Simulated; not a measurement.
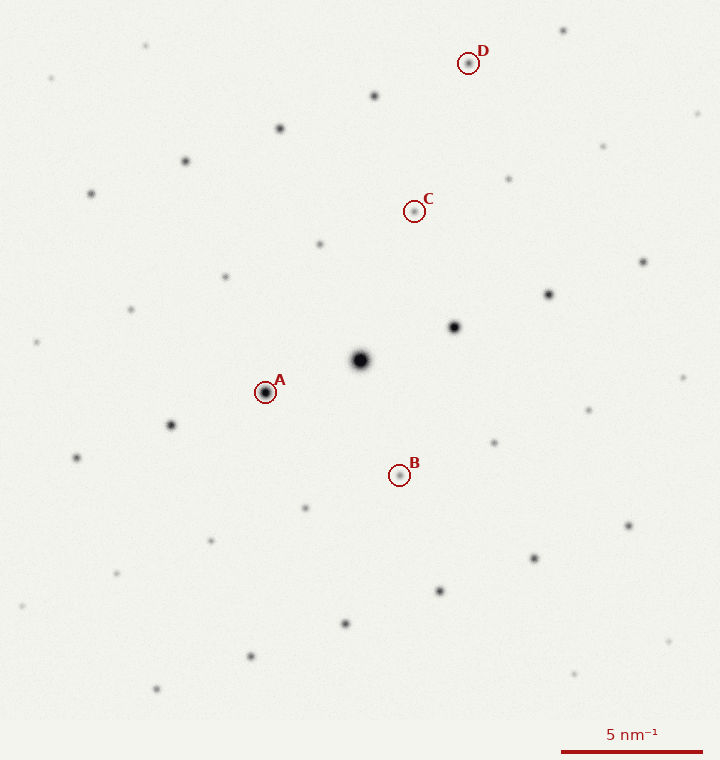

Kinematic zone-axis pattern, calculated for 80 keV electrons with B = 0.5 Å². The zone axis points towards the electron source and the pattern is seen from the source side.

The sample is SrHg, space group Pm-3m (No. 221), a = 3.97 Å. Structure: the input geometry of an electronic-structure calculation (not necessarily at equilibrium).

Spot A is indexed 0 -1 1 and spot B 1 -1 -1.

Index the other marked spots.

C = −A − B = -1 2 0 (d = 1.775 Å). D = −2A − 2B = -2 4 0 (d = 0.887 Å).

Which zone axis is this?

The cross product of A and B is parallel to [211]; every spot obeys hu + kv + lw = 0.

What are the spacings of A and B and the angle between them?

d(A) = 2.806 Å, d(B) = 2.291 Å, and the angle is 90.0°.

Time and hardware: the PBEsol single point behind this (2 atoms in its input) took 1.3 s (wall time) on 4 threads (processor not recorded). The program was a development build.
